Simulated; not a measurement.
Consider SiTe$_{2}$ (slab).

```
Si Te
1.0
     3.63077    0.00000    0.00000
    -1.81539    3.14434    0.00000
     0.00000    0.00000   31.42967
Si Te
1 2
Direct
  0.33333 0.66667 0.28635
  0.66667 0.33333 0.34468
  0.66667 0.33333 0.22803
```

Started from the 2H monolayer prototype, which need not be the ambient phase.

All numbers below come from an electronic-structure code, DFT, r2SCAN, plane waves, PAW.

**What can the converged valence pseudo-density and electron localisation function tell about the bonding?**

Si–Te (2.78 Å): the density is about 0.38 e/Å³ at the midpoint; the ELF peaks at about 0.80 between the atoms.

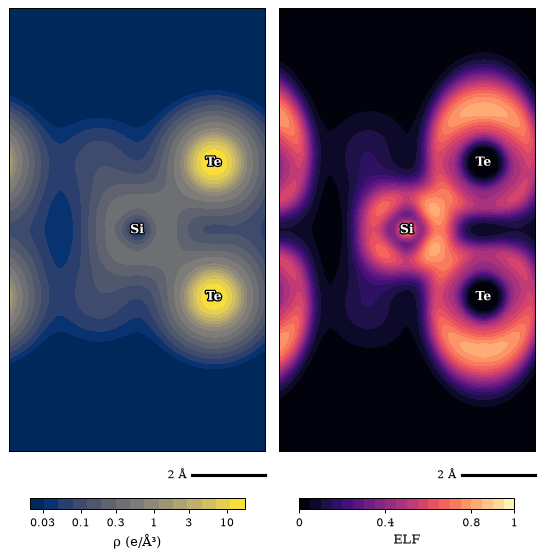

Computed valence pseudo-density and electron localisation function on the (110) plane of the calculation cell, a cut from vacuum to vacuum, in this order. 

In a PAW calculation such maps are meaningful between the atoms, not at the nuclei.

The r2SCAN single point behind this (3 atoms in its input) took 15 s (wall time) on 2 threads of AMD EPYC 7R13 (Zen 3), with a peak memory of 1.3 GiB. The host was shared with other jobs. The program was a development build.
